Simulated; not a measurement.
```
CELL_PARAMETERS angstrom
-2.32145 0.00000 -2.32145
-2.32145 0.00000 2.32145
0.00000 4.64291 0.00000
ATOMIC_POSITIONS crystal
Lu 0.50000 0.50000 0.00346
Lu 0.00000 0.00000 0.50346
N 0.50000 0.50000 0.45678
N 0.00000 0.00000 0.95678
```

Space group I4mm; a generated structure, not necessarily the stable one; built by placing these elements on a known structure type; changed on purpose from its base cell (mode 5 frozen in at -0.206 Å, equal normal strain along x, y and z -0.0250); not relaxed (largest force 1.5 eV/Å); computed pressure about 19 GPa in this cell.

Level of theory: DFT PBE, scalar-relativistic, plane waves, PAW.

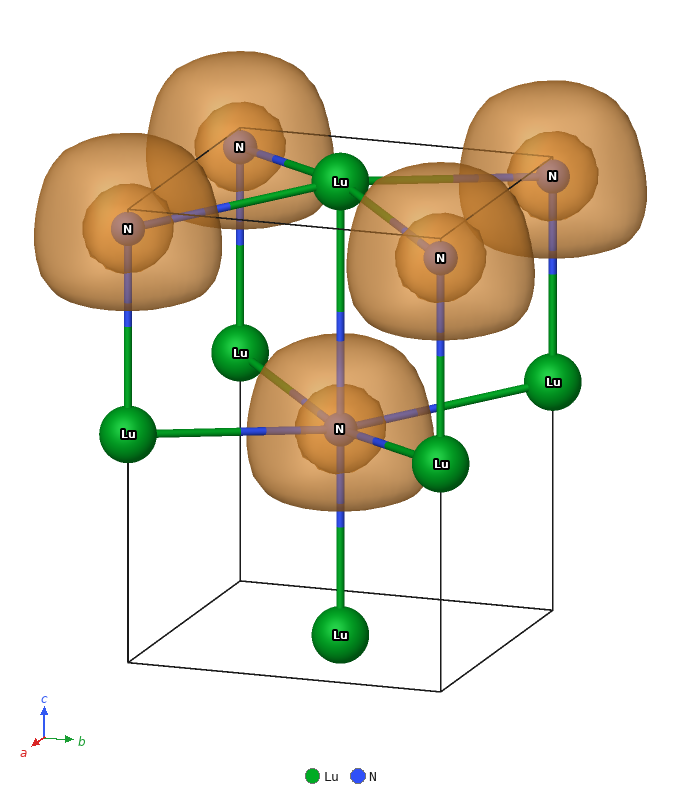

LuN. Isosurface of the ELF at 0.7 (orange), seen slightly off an axis. Core shells and regions of very low density are left out. Sticks mark near contacts.

**Describe the localisation domains.**

The ELF exceeds this value in two regions wrapped around N (the valence shell of each), counted in one cell of 4 atoms. Any copies at cell faces, edges or corners count once. Profiles from the grid: Lu–N (2.10 Å): the ELF peaks at about 0.80 in the valence shell of N, 0.6 Å from its nucleus, and drops to about 0.20 between the two atoms: no localised pair shows between them. Lu–N (2.33 Å): the ELF peaks at about 0.80 in the valence shell of N, 0.7 Å from its nucleus, and drops to about 0.15 between the two atoms; no localised pair shows between them.

The PBE single point behind this (2 atoms in its input) needed 11 s (wall time) on 2 threads of Arm Neoverse V2, with a peak memory of 0.46 GiB. Launch command: `dft run input.yaml --threads 2 --pin off --max-ram 5120MiB --backend cpu --events-out ev --progress --plain --runs-dir out`. The host was shared, and the program was a development build.
